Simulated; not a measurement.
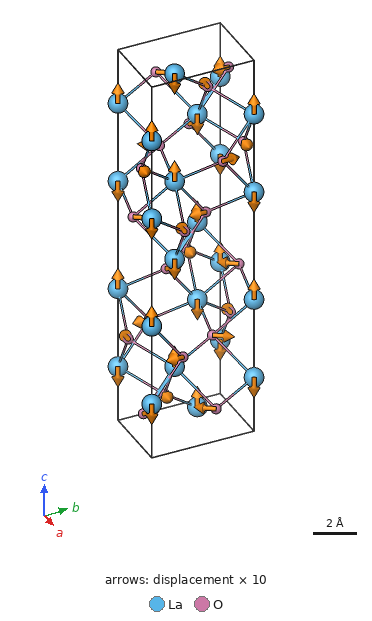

This is a relaxation of solid La2O3 (built on the corundum type). The starting structure is drawn; orange arrows show the displacements (the part carried along by the change of the cell is left out), 10 times their true length.

The picture is a ball-and-stick view of the conventional cell (3 times the calculation's cell), seen slightly off an axis. Lengths and directions refer to the drawn axes.

These are results of DFT, PBE, plane waves, PAW, not measurements. Settings: plane-wave cutoff 420 eV; k-point mesh 4 × 4 × 4; occupations fermi dirac; smearing width 0.02 eV; no spin polarisation; cell and atoms relaxed; force threshold 0.005 eV/Å.

**Describe the change and its energy.**

The largest moves relative to the cell, 0.11 Å, are those of O atoms. By element the largest moves are O 0.11 Å, La 0.11 Å. The drawn cell changes as follows: a = b 6.739 → 6.257 Å (−7.2 %), c 18.331 → 15.806 Å (−13.8 %); the volume changes by −25.7 %. Some distances before and after: La–La 3.850 → 3.530 Å, La–O 2.816 → 2.517 Å, La–O 2.606 → 2.408 Å. Bond angles that change, for instance: La–O–La 119.4° → 112.7°, O–La–O 162.3° → 156.0°, O–La–O 102.6° → 107.7°. The space group stays R-3c (No. 167). After 6 accepted moves (9 points after the start) the energy has fallen by 431 meV per atom. Largest force component: 0.28 eV/Å at the start, 0.00044 eV/Å at the end. The pressure goes from −17.53 to 0.00 GPa. The line search rejected the trial step at point 4 of the run, counted from 0. At 2 points the geometry stayed and the basis and grid were re-selected for the new cell (energy shift of 3.3 meV per atom at most each time). The run took 33 s on 2 threads of AMD EPYC 7R13 Processor (Zen 3), on a shared host, peak memory 0.84 GiB.
